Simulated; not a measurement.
```
B
1.0
     1.75728    0.00000    0.00000
     0.00000    1.75728    0.00000
     0.00000    0.00000   23.80000
B
1
Direct
  0.00000 0.00000 0.29412
```

A structure generated by program, which may or may not match a known phase; computed without spin polarisation.

Level of theory: DFT PBE, scalar-relativistic, plane waves, PAW.

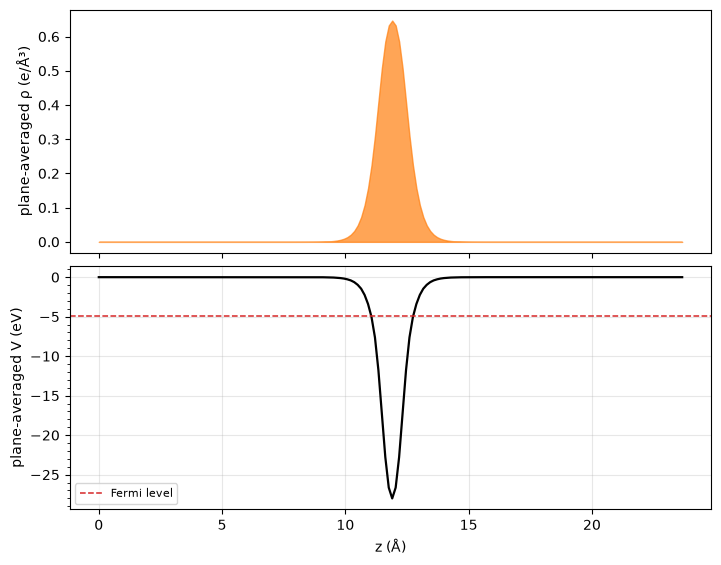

B. Plane average of the electrostatic potential (local pseudopotential plus Hartree) felt by an electron and of the valence charge density (pseudo) across the slab.

Question: How far below the vacuum level is the Fermi level?

Answer: The potential is flat in the vacuum, 4.89 eV above the Fermi level; this is the work function, the same on both faces.

Question: How thick is the slab, and how wide the vacuum?

Answer: The outermost nuclei are 0.0 Å apart, in 1 atomic plane; the rest of the cell's height, 23.8 Å, is vacuum.

Cost: the PBE cell relaxation behind this took 46 s of wall time on one thread of Arm Neoverse N1, with a peak memory of 0.37 GiB. The host was shared, and the program was a development build.
